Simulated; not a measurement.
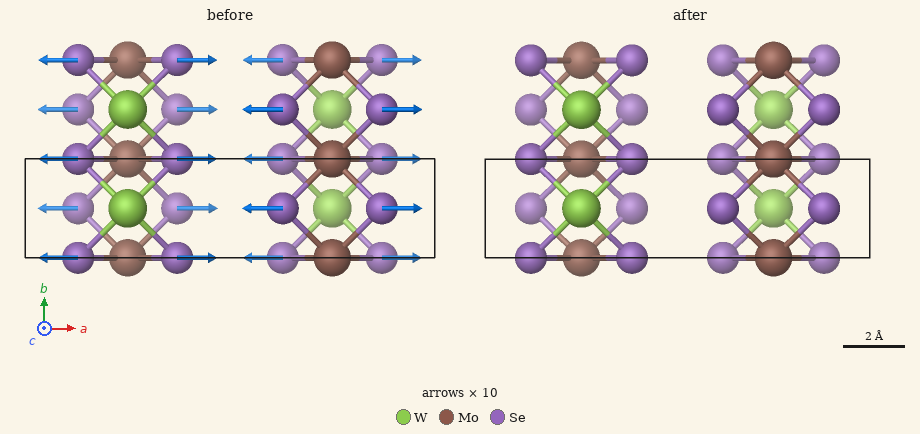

The structure of solid MoWSe4 (built on the 2H bulk host type) before (left) and after (right) a relaxation, at one scale. The blue arrows give the displacements (the part carried along by the change of the cell is left out), magnified 10 times.

Style: ball-and-stick. Shown: the cell of the calculation, repeated 1 × 2 × 1 with one cell outlined, along the c axis.

Method: DFT, PBE-D3(BJ), plane waves, PAW. Settings: plane-wave cutoff 420 eV; k-point mesh 2 × 8 × 4; occupations fermi dirac; smearing width 0.02 eV; no spin polarisation; cell and atoms relaxed; force threshold 0.005 eV/Å.

Question: Summarise the run.

Answer: After 4 accepted moves (5 points after the start) the energy has fallen by 0.253 eV per cell of the calculation. Largest force component: 0.75 eV/Å at the start, 0.0024 eV/Å at the end. Pressure: 2.10 GPa at the start and 0.00 GPa at the end. The SCF was repeated once at an unchanged geometry on a basis and grid sized afresh for the cell, which shifted the energy by 2.4 meV per cell of the calculation at most. The largest moves relative to the cell, 0.14 Å, are those of Se atoms. By element the largest moves are Se 0.14 Å, Mo 0.01 Å, W 0.01 Å. The volume changes by −6.4 %, with a 13.587 → 12.759 Å (−6.1 %), b 3.284 → 3.279 Å (−0.2 %), c 5.688 → 5.680 Å (−0.1 %). Near-neighbour distances that change, for instance: Se–W 2.509 → 2.532 Å, Mo–Se 2.509 → 2.532 Å. The space group stays Pmma (No. 51). The run took 15 s on 1 × NVIDIA H100 80GB HBM3 with 2 threads of AMD EPYC 7R13 Processor (Zen 3), on a shared host, peak memory 1.4 GiB.
